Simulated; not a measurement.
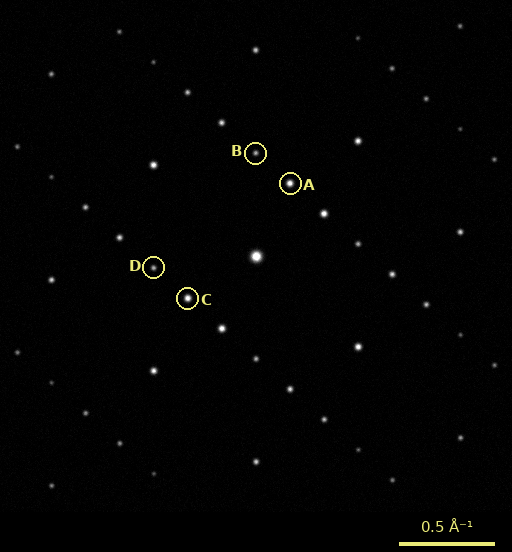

Simulated selected-area electron diffraction pattern (200 kV, kinematic approximation, thin crystal, B = 0.3 Å² for all atoms). The zone axis points towards the electron source and the pattern is seen from the source side.

The sample is Ag, space group P6/mmm (No. 191), a = 4.80 Å, c = 2.88 Å (hexagonal axes). Structure: the input geometry of an electronic-structure calculation (not necessarily at equilibrium); the starting structure was generated, so it need not be a known form of this composition.

Spot A is indexed -1 0 1 and spot B -1 -1 1.

Question: Index the other marked spots.

Answer: C = −2A + B = 1 -1 -1 (d = 2.365 Å). D = −3A + 2B = 1 -2 -1 (d = 1.843 Å).

Question: Find the zone axis.

Answer: The cross product of A and B is parallel to [101]; every spot obeys hu + kv + lw = 0.

Time and hardware: the calculation behind this (3 atoms in its input) took 6.9 s of wall time on 2 threads of Arm Neoverse N1. The host was shared, and the program was a development build.
